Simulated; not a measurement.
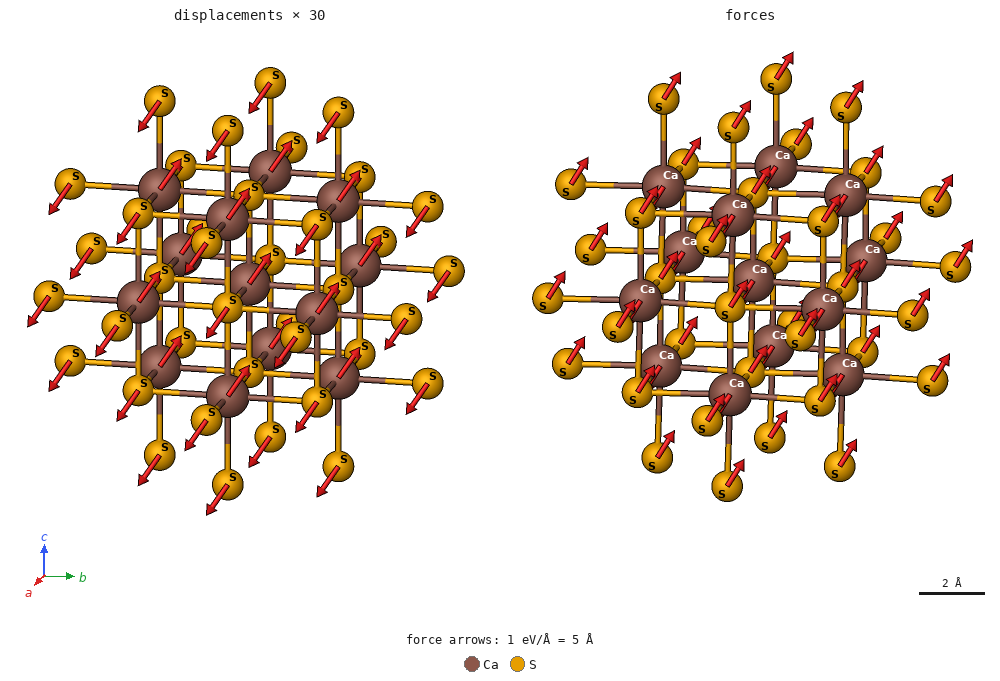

Left: crystalline CaS (built on the rocksalt type), with red arrows for the displacements applied to it (without the part that the change of the cell carries along). Right: the displaced structure with the computed forces. Besides, the cell is strained by +3.4 % roughly along [0 1 1], +0.2 % along [1 1 −1], −0.4 % along [3 −1 2] (volume +3.2 %). A ball-and-stick model of the conventional cell (4 times the calculation's cell), seen slightly off an axis. Lengths and directions refer to the drawn axes.

These are results of an electronic-structure code, DFT PBE, scalar-relativistic, plane waves, PAW, not measurements. Set-up: plane-wave cutoff 420 eV; k-point mesh 10 × 10 × 10; occupations gaussian; smearing width 0.05 eV; no spin polarisation.

**Describe the distortion and the response.**

Atoms are displaced by 0.04 Å relative to the cell: Ca 0.04 Å along [−1 2 3], S 0.04 Å along [1 −2 −3]. No relaxation follows. The energy rises by 11.6 meV per atom. The pressure goes from 0.2 to −1.3 GPa. The principal stresses (compression positive) are −0.2 GPa roughly along [2 0 1], −0.8 GPa along [2 3 −3], −3.0 GPa roughly along [0 3 2]. The largest forces, 0.2 eV/Å, act on Ca and S; on the S atom it points along [−1 1 2]. The forces point straight back along the displacements (cosine −0.99). Among the bonded contacts that change: Ca–S 2.852 → 2.822 to 2.955 Å. The space group (tolerance 0.01 Å) goes from Fm-3m (No. 225) to P1 (No. 1).

Cost: of two timed runs behind this (PBE single point; inputs of 2 atoms), the shorter took 0.89 s of wall time and the longer 13 s, on 2 threads of Arm Neoverse V1. Launch command: `dft run input.yaml --threads 2 --pin off --max-ram 2662MiB --backend cpu --events-out ev --progress --plain --runs-dir out`. The hosts were shared, and the program was a development build.
